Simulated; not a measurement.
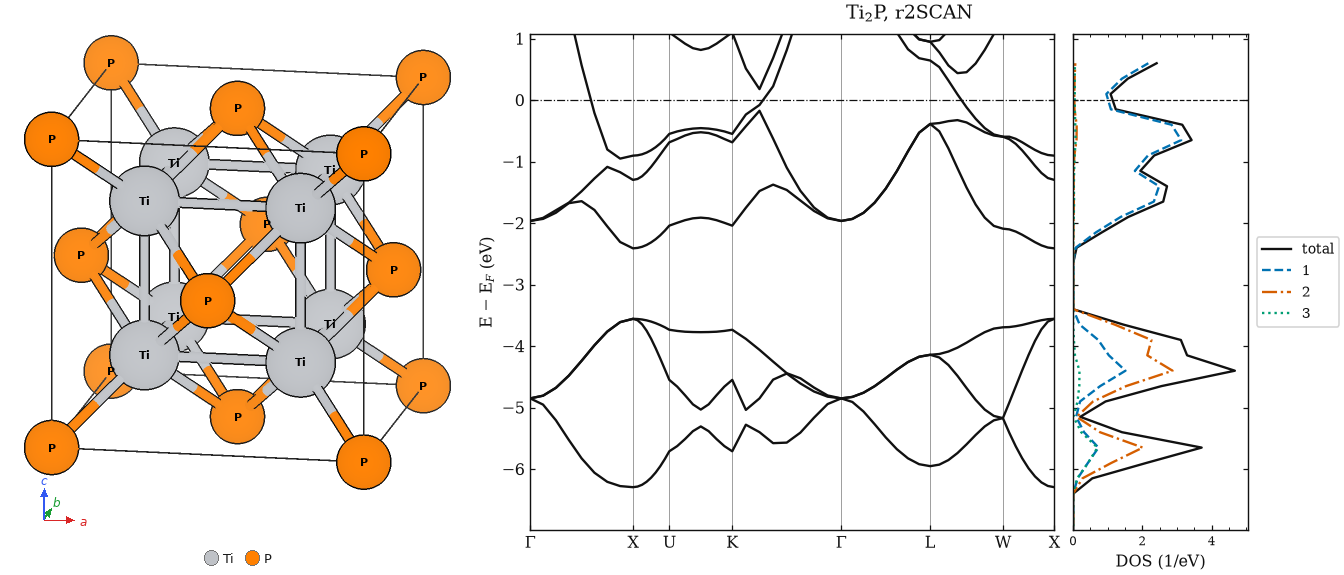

Band structure and density of states, beside the structure. Energies are counted from the Fermi level. The path runs straight from each named point to the next. The partial curves are projected on Löwdin-orthogonalised atomic shells.

System: Ti2P, space group Fm-3m, 3 atoms in the cell, a structure borrowed from another compound.

Computed with an electronic-structure code: DFT with r2SCAN, PAW plane waves, no spin polarisation, 10×10×10 k mesh, 500 eV cutoff, Fermi-Dirac smearing of 0.1 eV.

Question: The numbered curves are projections. Which is which? The candidates: P 3p, Ti 3d, Ti 4s.

Answer: 1 is Ti 3d; 2 is P 3p; 3 is Ti 4s.

Question: Is there a gap at the Fermi level?

Answer: A metal: 1 band crosses the Fermi level along this path.

The structure was built from a prototype or by substitution, so it need not be a known phase. The cell is at 9 GPa in this functional.

The run behind this (3 atoms in its input) needed 36 s of wall time on one thread (processor not recorded). The program was a development build.
